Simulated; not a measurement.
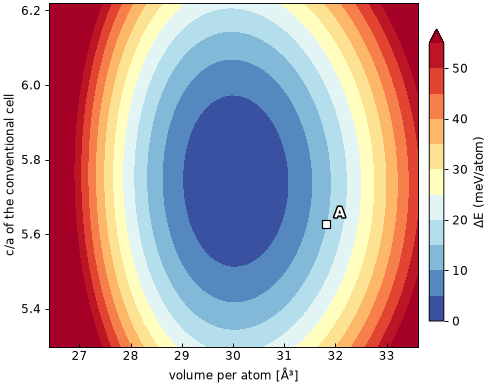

RbLuSe2 (R-3m, No. 166; 4 atoms in the cell). The energy is mapped over volume and the cell's shape. Coordinates scanned: (1) volume per atom; (2) c/a of the conventional cell. Nothing is relaxed (fractional coordinates fixed). The grid has 9 × 9 points. Points are written as (first, second). All energies are given in meV/atom relative to the lowest grid point. These are results of DFT PBE, scalar-relativistic, plane waves, PAW, not measurements. Settings: cutoff 420 eV, k-mesh 9×9×9, gaussian smearing 0.05 eV, no spin polarisation.

In the figure: filled contours, one colour for all values above the top of the scale, the point A. Between grid points the surface is interpolated.

### Is A at rest? If not, where is it pushed?

A, at (31.81 Å³, 5.626), is not a stationary point. The computed force is 14 meV/atom for each Å³ towards smaller values of volume per atom and 21 meV/atom for each unit towards larger values of c/a of the conventional cell.

Timing: the run behind this (4 atoms in its input) needed 9.7 min of wall time on 4 threads of Intel Xeon Platinum 8259CL (Skylake/Cascade Lake). Command: `dft run input.yaml --threads 4 --pin off --max-ram 10240MiB --backend cpu --events-out ev --progress --plain --runs-dir out`. The host was shared, and the program was a development build.
